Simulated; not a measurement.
Cu (2 atoms in the cell), run with an electronic-structure code.

```
crystal:
  lattice:
    - [2.4855944055, 0.0, 0.0]
    - [-1.2427972027, 2.1525878986, 0.0]
    - [0.0, 0.0, 4.0712486425]
  atoms:
    - { symbol: Cu, position: [0.6666666667, 0.3333333333, 0.75] }
    - { symbol: Cu, position: [0.3333333333, 0.6666666667, 0.25] }
basis:
  ecutwfc: 420
kpoints:
  mp_grid: { grid: [24, 24, 14] }
hamiltonian:
  xc: pbe
scf:
  occupations: { method: gaussian, width: 0.1 }
  mixing: { algorithm: broyden, beta: 1.0, ndim: 1, preconditioner: none }
  max_iter: 100
output:
  forces: true
  eigenvalues: true
  stress: true
```

Command:
```bash
dft run input.yaml --threads 1 --pin off --max-ram 2560MiB --backend cpu --events-out ev --progress --plain --runs-dir out
```

Will this run converge, and how?

The run converged; it took 5 iterations. The residual comes down, with one marked jump up, by a factor of about 3, at step 3. The input holds an odd setting (mixing far too strong). The SCF closed; whether the result suffers isn't judged here.

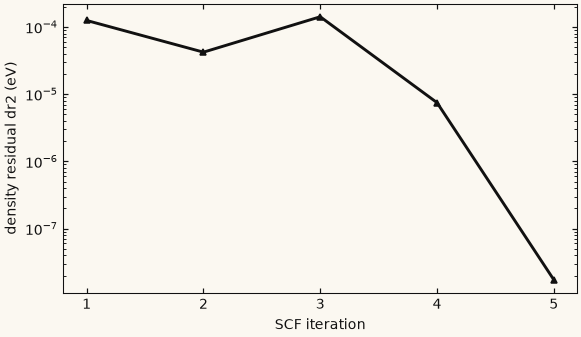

SCF iterations of a calculation: density residual dr2. The starting density is a sum of atomic densities corrected by a trained network, so the first residual is already small.

Cost: the run behind this (2 atoms in its input) needed 24 s (wall time) on one thread of Intel Xeon at 2.5 GHz (Skylake/Cascade Lake), with a peak memory of 0.47 GiB. The host was shared, so the time is rough. The program was a development build.
